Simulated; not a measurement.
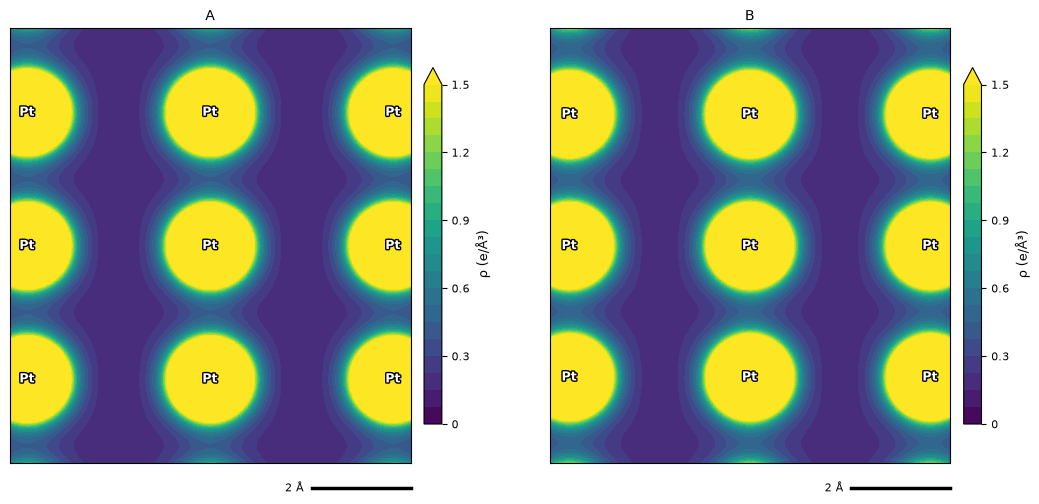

Pt. The valence pseudo-density of two cells that differ in size, on the (11̄0) plane of each (indices in the axes of the calculation cell), at one length scale and on one colour scale: A has 16.0 Å³ an atom and B 15.4.

Theory: DFT, PBE, plane waves (420 eV) with PAW, scalar-relativistic.

The density is the valence pseudo-density of a PAW calculation; it isn't the true density close to the nuclei.

> What does the compression do to the bonding and the properties?

From the larger cell to the smaller, one Pt–Pt contact goes from 2.69 to 2.65 Å, and the density at its midpoint from 0.44 to 0.47 e/Å³; the pressure goes from 10 to 23 GPa.

Cost: of two timed runs behind this (PBE equation of state), the shorter needed 30 s of wall time and the longer 34 s, on one thread of Intel Xeon Platinum 8259CL (Skylake/Cascade Lake). Shared hosts; development build.
